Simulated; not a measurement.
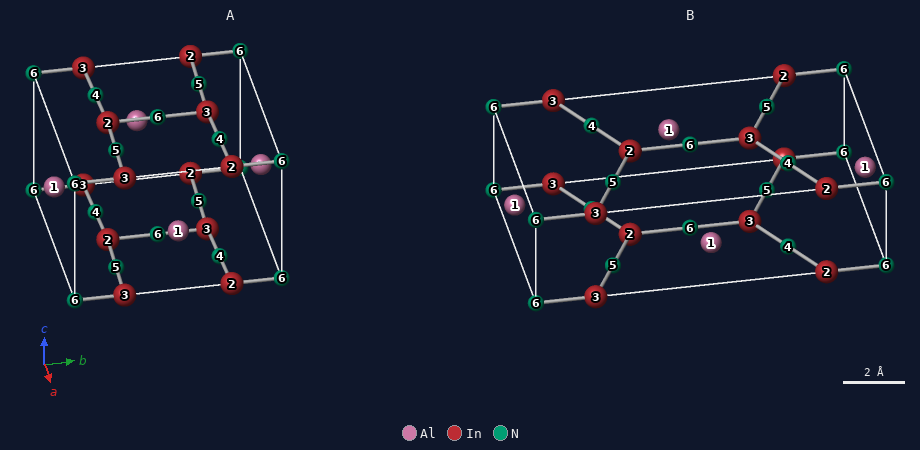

Two geometries of crystalline AlIn2N3 (a generated structure, set up in Cmmm) (coarse preliminary run), drawn at one scale. One is the start of a relaxation, the other its converged end. The picture is a ball-and-stick view of the conventional cell (2 times the calculation's cell), seen from a free direction. Lengths and directions refer to the drawn axes.

Method: DFT PBE, scalar-relativistic, plane waves, PAW. (plane-wave cutoff 420 eV; k-point mesh 4 × 4 × 4; occupations gaussian; smearing width 0.1 eV; collinear spin; cell and atoms relaxed; force threshold 0.04 eV/Å; at most 70 steps)

Q: Which of the two is the end point?

A: Structure B is the relaxed one. The largest moves relative to the cell, 0.84 Å, are those of In2 and In3. In3 goes along −b. N and Al stay in place. The drawn cell changes as follows: a 6.982 → 7.154 Å (+2.5 %), b 7.030 → 11.917 Å (+69.5 %), c 4.620 → 3.288 Å (−28.8 %); the volume changes by +23.6 %. Among the contacts that change: In2–N6 1.693 → 2.033 Å, In2–N4 1.747 → 2.023 Å. Bond angles that change, for instance: N4–In2–N5 175.7° → 124.2°, N4–In2–N6 92.1° → 117.9°. The space group stays Cmmm (No. 65). The energy falls by 9.101 eV per cell of the calculation in 23 accepted moves (27 points after the start). The largest force component goes from 11 to 0.014 eV/Å. The pressure goes from 51.72 to −0.04 GPa. At 4 points the geometry stayed and the basis and grid were re-selected for the new cell (energy shift of 0.401 eV per cell of the calculation at most each time).

Run time: the PBE cell relaxation behind this (6 atoms in its input) took 7.4 min (wall time) on one thread of Arm Neoverse V1, with a peak memory of 0.48 GiB. Command: `dft run input.yaml --threads 1 --pin off --max-ram 2560MiB --backend cpu --events-out ev --progress --plain --runs-dir out`. The host was shared, so the time is rough. The program was a development build.
